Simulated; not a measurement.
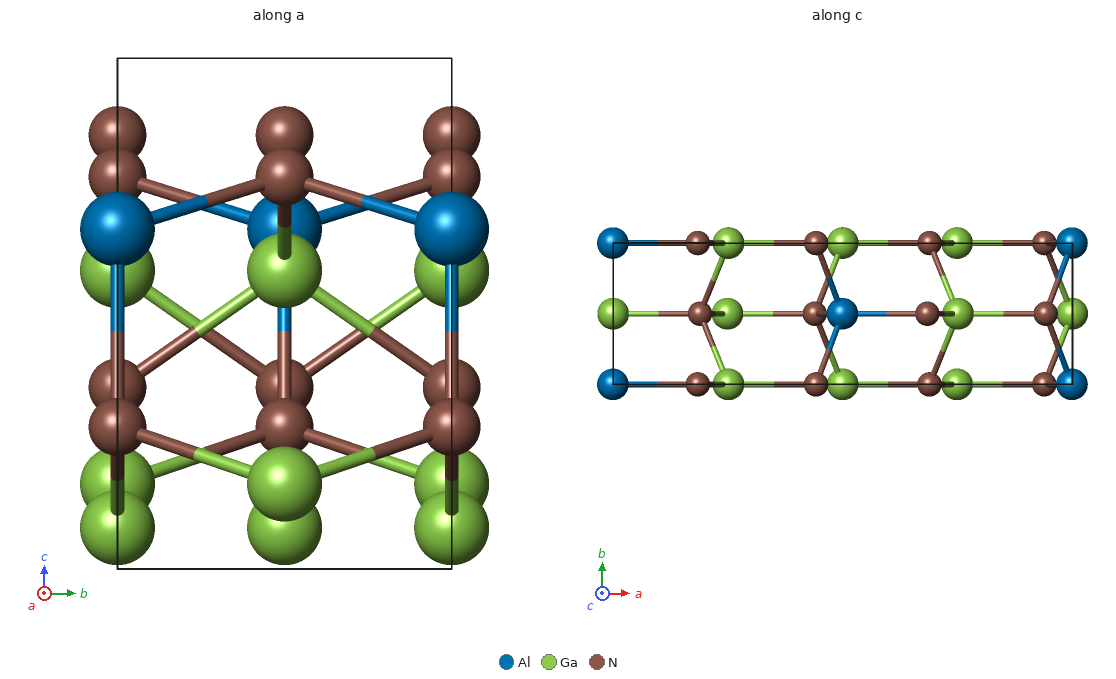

This ball-and-stick model is shown along the a axis and along the c axis. One conventional unit cell is outlined, and atoms on its boundary appear in each equivalent place.

AlGa3N4, space group Cm (No. 8), a = 11.65 Å, b = 3.16 Å, c = 5.48 Å, α = 90.00°, β = 118.05°, γ = 90.00°.

The calculation used an electronic-structure code, difference of finished runs, DFT, HSE06, plane waves, PAW, with a basis cut at 420 eV.

Is it conducting or gapped at this level?

Answer. An insulator at this level, with a gap of 3.73 eV.

It derives from a structure type filled with these elements by a generator (whether the compound takes this form wasn't checked). Earlier steps of the study, as a rule a relaxation of our own, may have changed the cell and positions, so they can lie some per cent off the listed ones. A calculation with the program used it as input.
